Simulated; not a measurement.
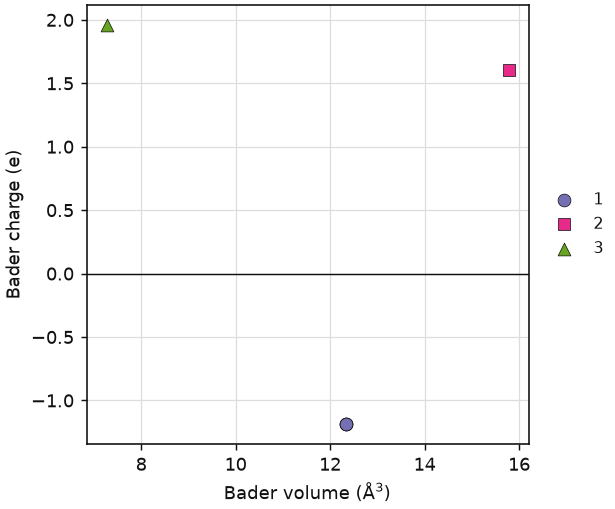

Bader charges of the atoms (positive: electrons lost), against the volumes of their basins.

Calculation on SrCrO3, space group Pm-3m, 5 atoms in the cell.

Level of theory: DFT with PBE, PAW plane waves, Ueff = 2.72 eV on Cr d, spin-polarised, 6×6×6 k mesh, 420 eV cutoff.

Q: Which number is which element?

A: 1 is O; 2 is Sr; 3 is Cr. The Bader charges are Cr +1.96 e, Sr +1.60 e and O −1.19 e.

The structure was built from a prototype or by substitution, so it need not be a known phase. The cell is at −6 GPa in this functional.

Run time: the run behind this (5 atoms in its input) took 33 s of wall time on one thread (processor not recorded). The program was a development build.
